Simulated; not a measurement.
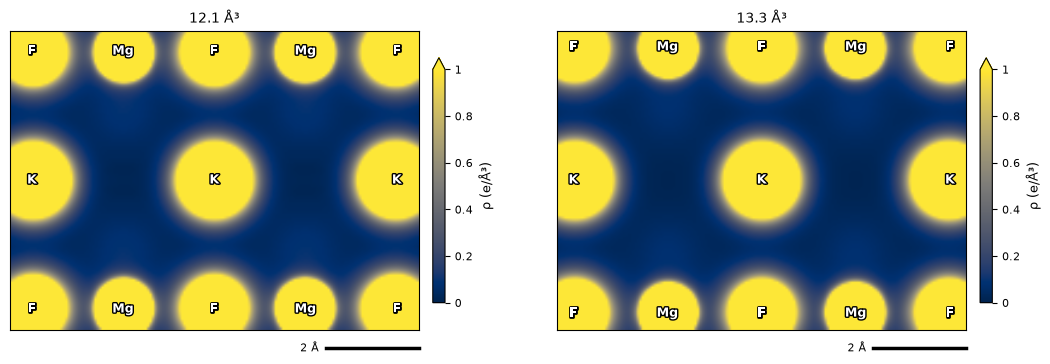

KMgF3. The valence pseudo-density of cells scaled evenly to different volumes (given per atom above each panel), on the (011̄) plane of each (indices in the axes of the cell below), at one length scale and on one colour scale.

A generated structure, not necessarily the stable one.

Level of theory: DFT PBE, scalar-relativistic, plane waves, PAW.

The density is the valence pseudo-density of a PAW calculation; it isn't the true density close to the nuclei.

The largest cell:

```yaml
crystal:
  lattice:
    - [4.05516, 0.00000, 0.00000]
    - [0.00000, 4.05516, 0.00000]
    - [0.00000, 0.00000, 4.05516]
  atoms:
    - { symbol: K, position: [0.50000, 0.50000, 0.50000] }
    - { symbol: Mg, position: [0.00000, 0.00000, 0.00000] }
    - { symbol: F, position: [0.50000, 0.00000, 0.00000] }
    - { symbol: F, position: [0.00000, 0.50000, 0.00000] }
    - { symbol: F, position: [0.00000, 0.00000, 0.50000] }
```

| volume (Å³/atom) | Mg–F contact in the plane (Å) | ρ at its midpoint (e/Å³) | pressure (GPa) | gap on the mesh (eV) | 
| --- | --- | --- | --- | --- |
| 12.14 | 1.965 | 0.369 | 7.6 | 7.67 | 
| 12.94 | 2.007 | ? | ? | ? | 
| 13.34 | 2.028 | 0.320 | 0.0 | 6.96 | 

Q: Estimate the missing row, and compare with the calculation.

A: Over the known rows ln ρ falls by 2.26 per Å of Mg–F distance (the line through the two), which gives 0.336 e/Å³ at 2.007 Å; the calculation gives 0.337 e/Å³. For the pressure, a straight line in volume between the neighbouring rows gives 2.5 GPa; the calculation gives 2.1, lower because pressure rises ever faster on compression. For the gap on the mesh, a straight line in volume between the neighbouring rows gives 7.20 eV; the calculation gives 7.18.

Timing: 3 timed runs behind this (PBE single point; inputs of 5 atoms) needed 4.8 to 43 s of wall time each, on one thread of Arm Neoverse N1. Launch command: `dft run input.yaml --threads 1 --pin off --max-ram 2560MiB --backend cpu --events-out ev --progress --plain --runs-dir out`. The hosts were shared with other jobs. The program was a development build.
